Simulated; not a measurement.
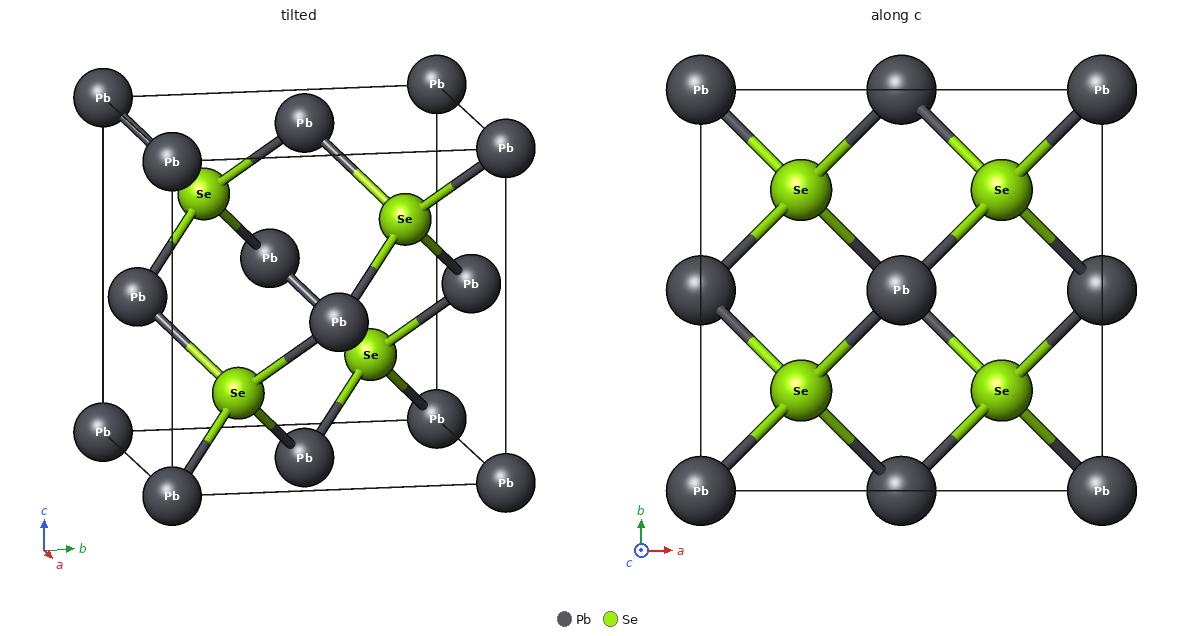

The image is a ball-and-stick drawing of a crystal, viewed slightly off an axis and along the c axis. The lines enclose the conventional unit cell; boundary atoms appear with their images.

PbSe, zinc blende (sphalerite type), space group F-43m (No. 216), a = 6.846 Å, b = 6.846 Å, c = 6.846 Å, α = 90.00°, β = 90.00°, γ = 90.00°. It goes back to a structure type filled with these elements by a generator (whether the compound takes this form wasn't checked). Earlier steps of the study, as a rule a relaxation of our own, may have changed the cell and positions, so they can lie some per cent off the listed ones. The program was used for an electronic-structure calculation on it.

This one geometry was computed with an electronic-structure code (DFT, plane waves, PAW) at six levels of theory: PBE0, r2SCANh, HSE06, PBE, Hartree-Fock and PBE with spin-orbit coupling. It was relaxed beforehand with r2SCAN.

Q: Which level gives the highest pressure at this volume, and what does that say about its equilibrium volume?

A: Highest: Hartree-Fock (3.5 GPa), which points to the largest equilibrium volume. Lowest, with the smallest volume: PBE0 (0.1 GPa), r2SCANh (-0.2 GPa) and HSE06 (0.1 GPa). Levels within 0.5 GPa of each other can't be told apart.

Q: How does the band gap change with the level of theory?

A: PBE with spin-orbit coupling: a gap of 0.45 eV, indirect; PBE: a gap of 0.62 eV, indirect; HSE06: a gap of 1.06 eV, indirect; r2SCANh: a gap of 1.18 eV, indirect; PBE0: a gap of 1.68 eV, indirect; Hartree-Fock: a gap of 5.32 eV, indirect.

Q: Collect the results in a table.

A:
| level | cutoff (eV) | k-mesh of the run's cell | gap (eV) | pressure (GPa) |
| --- | --- | --- | --- | --- |
| PBE0 | 420 | 4×4×4 | 1.68 | 0.1 |
| r2SCANh | 500 | 4×4×4 | 1.18 | -0.2 |
| HSE06 | 420 | 4×4×4 | 1.06 | 0.1 |
| PBE | 420 | 6×6×6 | 0.62 | 0.8 |
| Hartree-Fock | 420 | 4×4×4 | 5.32 | 3.5 |
| PBE with spin-orbit coupling | 420 | 6×6×6 | 0.45 | 0.7 |

Gaps are taken on the k-mesh, the band path or extra points of each run.

Cost: 6 timed runs behind this (inputs of 2 atoms) took 3.9 to 70 s of wall time each (median 53 s), on 2 threads of Arm Neoverse V1. For example: PBE band structure, 3.9 s; PBE0 single point, 52 s; HSE06 single point, 53 s; r2SCANh single point, 70 s. Launch command: `dft run input.yaml --threads 2 --pin off --max-ram 2211MiB --backend cpu --events-out ev --progress --plain --runs-dir out`. This isn't a like-for-like benchmark. The hosts were shared, and the program was a development build.
